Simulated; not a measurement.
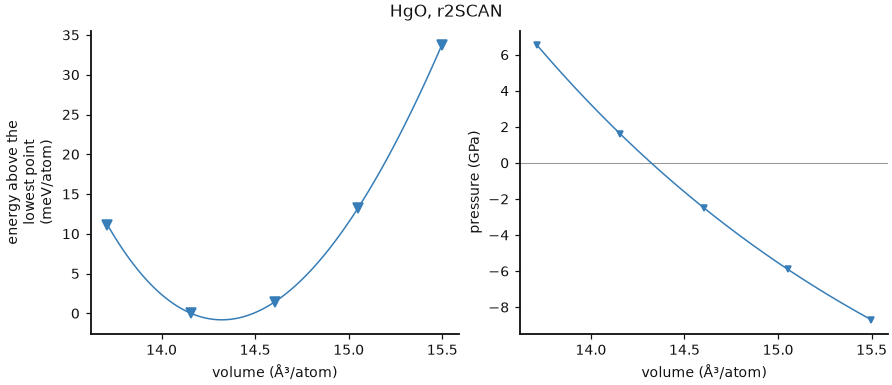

Calculation (development build): equation of state of a cubic crystal from periodic Kohn-Sham density functional theory without spin, third-order Birch-Murnaghan fit to the free energies; pressure corrected for the finite basis. Level: r2SCAN, no spin-orbit coupling.

- structure type: rock salt
- atoms in cell: 2
- space group number: 225
- lattice centring: face-centred primitive
- k mesh: 12×12×12
- occupation method: Fermi–Dirac
- occupation width: 0.1 eV
- wave cutoff: 700 eV
- datasets: hard PAW
- density tolerance: 1e−09 eV
- bands: 24
- density cutoff ratio: 4
- search for lower states: default
- xc grid level: 2

Figure. Energy above the lowest point and pressure against volume for HgO, space group Fm-3m (No. 225) (one of a set of cubic test structures, which need not be the stable phase).

A third-order Birch–Murnaghan fit gives V0 = 14.32 Å³/atom, B0 = 134 GPa and B′ = 5.0. The energy above the lowest point is 11.2 meV/atom at volume 13.71 Å³/atom and 33.8 meV/atom at 15.50 Å³/atom; the lowest computed point is at volume 14.16 Å³/atom (0.0 meV/atom), and no other minimum shows among the points. The pressure falls from 6.6 GPa at volume 13.71 Å³/atom to −8.7 GPa at 15.50 Å³/atom, and changes sign near 14.33 Å³/atom.

Limits of the calculation: cubic model structure, not the ambient form; pseudopotentials made with PBE, not this functional.
